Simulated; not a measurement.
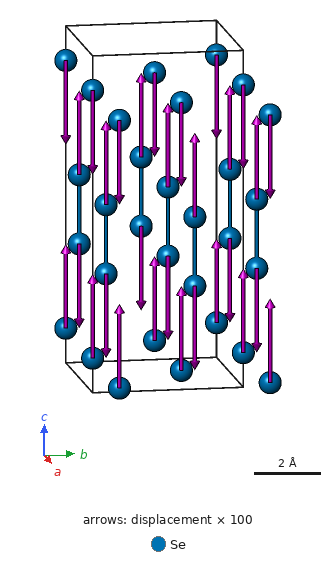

This is a relaxation of a crystal of Se (built on the iodine_64 type). The starting structure is drawn; purple arrows show the displacements (the part carried along by the change of the cell is left out), magnified 100 times.

The picture is a ball-and-stick view of the conventional cell (4 times the calculation's cell), repeated 2 × 1 × 1 with one cell outlined, seen slightly off an axis. Lengths and directions refer to the drawn axes.

Case: iodine type (Cmce, No. 64).

Method: DFT r2SCAN, scalar-relativistic, plane waves, PAW.

The input:
```yaml
crystal:
  lattice:
    - [0.0, 2.3390936877, 5.2531863844]
    - [2.3058277083, 0.0, 5.2531863844]
    - [2.3058277083, 2.3390936877, 0.0]
  atoms:
    - { symbol: Se, position: [0.102547317, 0.102547317, 0.897452683] }
    - { symbol: Se, position: [0.897452683, 0.897452683, 0.102547317] }
basis:
  ecutwfc: 500
kpoints:
  mp_grid: { grid: [18, 18, 18] }
hamiltonian:
  xc: r2scan
scf:
  occupations: { method: gaussian, width: 0.1 }
output:
  forces: true
  stress: true
  eigenvalues: true
relax:
  adjacent_minimum: "off"
  f_tol: 0.01
  max_steps: 80
  cell: { stress_tol: 0.05 }
```

> What happened in the run?

The largest moves relative to the cell, 0.026 Å, are those of Se1 and Se2. Se1 goes along +c. The drawn cell changes as follows: a 4.612 → 4.658 Å (+1.0 %), b 4.678 → 4.721 Å (+0.9 %), c 10.506 → 10.267 Å (−2.3 %); the volume changes by −0.4 %. The space group, which depends on the tolerance, stays Fmmm (No. 69). After 3 accepted moves (4 points after the start) the energy has fallen by 2.5 meV per atom. The largest force component goes from 0.044 to 0.0039 eV/Å. The pressure goes from 0.39 to 0.00 GPa. The SCF was repeated once at an unchanged geometry on a basis and grid sized afresh for the cell, which shifted the energy by less than 0.05 meV per atom at most. The run took of the order of 7 core-minutes on a shared host.
